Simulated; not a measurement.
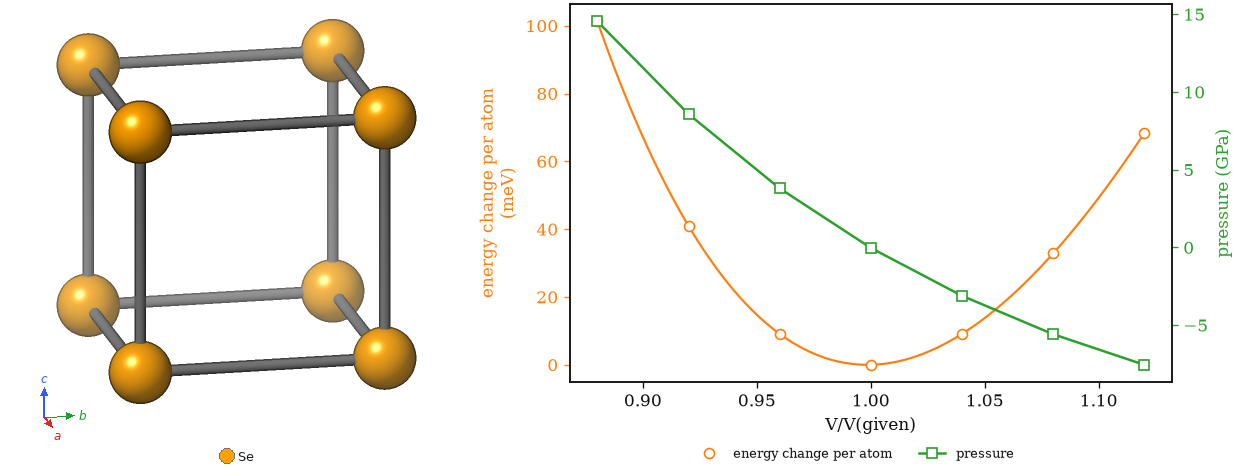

Calculation: plane-wave DFT, scalar-relativistic PAW made under PBE with cores redone for the functional, no dispersion; the given relaxed cell is scaled uniformly, energy at zero smearing counts from the unscaled cell, pressure at the given Fermi-Dirac smearing is positive in compression. Level: LDA, no spin polarisation.

wave cutoff 420 eV; smearing width 0.1 eV; k mesh 13×13×13.

Cell as given: a = 2.769 Å, b = 2.769 Å, c = 2.769 Å, α = 90.00°, β = 90.00°, γ = 90.00°; 1 atom.

Energy change per atom and pressure against V/V(given) for Se, space group Pm-3m (No. 221). The conventional cell is drawn beside the plot.

V(given) is 21.24 Å³/atom.

A third-order Birch–Murnaghan fit gives V0 = 21.21 Å³/atom, B0 = 86.1 GPa and B′ = 4.5. The energy change per atom is 101 meV at V/V(given) 0.88 and 68 meV at 1.12; the lowest computed point is at V/V(given) 1.00 (0 meV). The pressure falls from 14.54 GPa at V/V(given) 0.88 to −7.55 GPa at 1.12, and changes sign near 1.00.

Timing: 7 timed runs behind this took 0.53 to 0.99 s of wall time each (median 0.61 s), on 2 threads (processor not recorded). The program was a development build.
